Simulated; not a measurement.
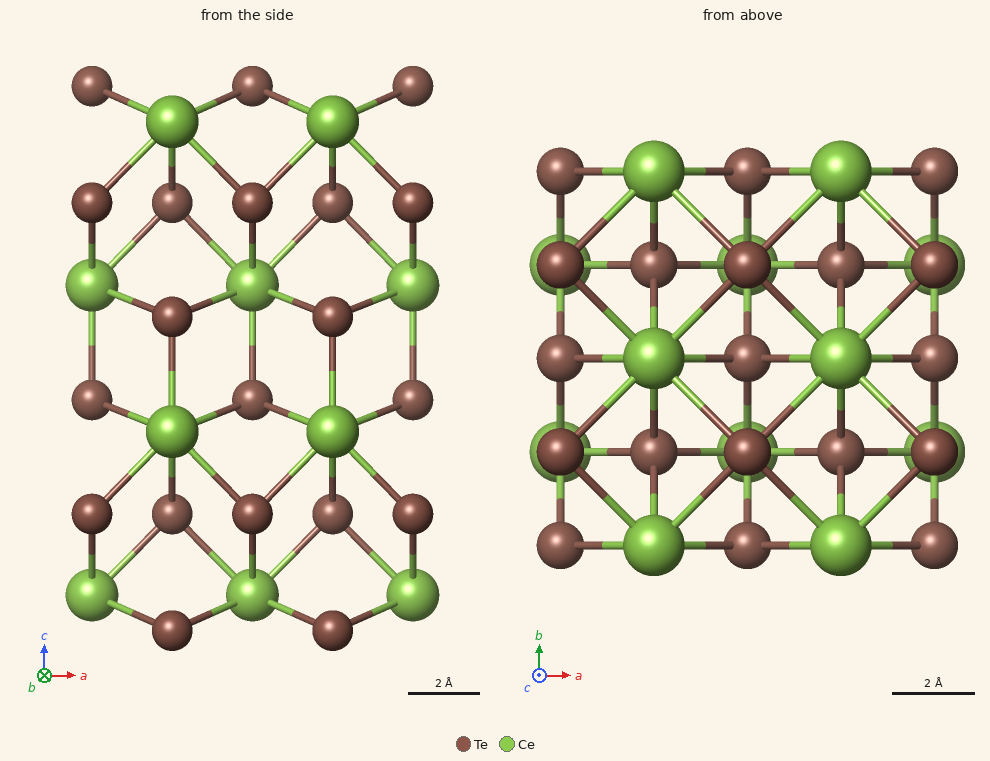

A ball-and-stick picture of a periodic slab, seen from the side and from above. The surface normal points up in side views; the vacuum is left out. 2×2 cells are drawn in the plane, with atoms at the edges repeated.

The cell holds 4 Ce, 8 Te. The slab was cut from bulk CeTe2 (P4/nmm).

> Are the two faces alike, and what ends them?

The top face ends in Te, the bottom face in Te. The two faces are alike.

> How thick is it?

About 15 Å from the lowest to the highest atom.

> What is the stacking of atomic planes, top to bottom?

Ten planes: Te / Ce / Te / Ce / Te / Te / Ce / Te / Ce / Te.

> Index the surface.

(0 0 1).

Calculation details: DFT r2SCAN, scalar-relativistic, plane waves, PAW; plane waves up to 500 eV, 8×8×1 k-mesh, Gaussian smearing of 0.1 eV, no spin polarisation (a spin-restricted run, not always the ground state).

> How large is the work function at the top and at the bottom?

4.62 eV on both faces.

Starting structure: a structure type filled with these elements by a generator (whether the compound takes this form wasn't checked); a slab was cut from it. The atoms were relaxed in a fixed cell with DFT r2SCAN, scalar-relativistic, plane waves, PAW.

Cost: the r2SCAN relaxation behind this (12 atoms in its input) took 7.7 min of wall time on 4 threads of Arm Neoverse V2, with a peak memory of 4 GiB. The command was `dft run input.yaml --threads 4 --pin off --max-ram 10240MiB --backend cpu --events-out ev --progress --plain --runs-dir out`. The host was shared with other jobs. The program was a development build.
